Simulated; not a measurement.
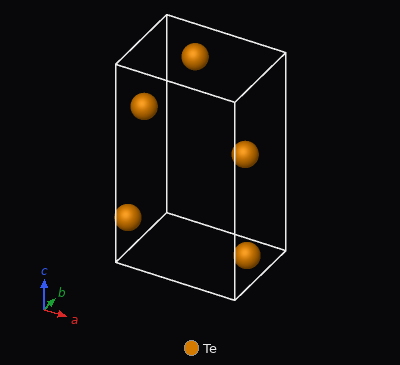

Te, space group P3_121 (No. 152), a = 4.853 Å, b = 4.853 Å, c = 5.764 Å, α = 90.00°, β = 90.00°, γ = 120.00°

```
site  Wyckoff       x       y       z
  Te       3b  0.2390  0.0000  0.8333
```

Origin: coordinates from a relaxation at fixed volume with DFT HSE06, scalar-relativistic, plane waves, PAW.

How is the cell volume shared among the sites in a plain Voronoi partition?

Answer.
| site | faces above 1 % of the sphere | volume (Å³) | solid angle by neighbour (%) |
| --- | --- | --- | --- |
| Te | 8 | 39.18 | Te 100 |

Weighted by multiplicity the volumes add up to the cell volume, 117.5 Å³.

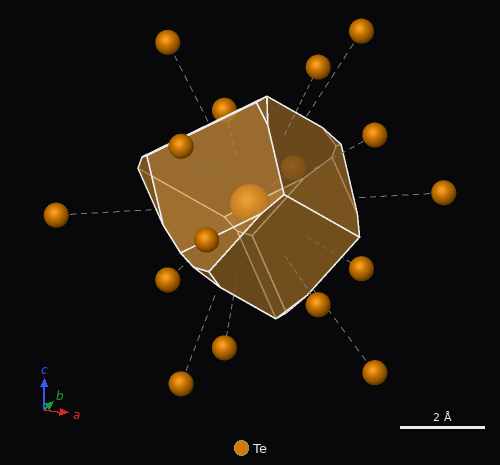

The computed Voronoi cell of Te, with the neighbours that bound it.

Cost: the HSE06 fixed-volume relaxation behind this (3 atoms in its input) took 6.5 min of wall time on 4 threads of Arm Neoverse V2, with a peak memory of 5.7 GiB. The host was shared, and the program was a development build.
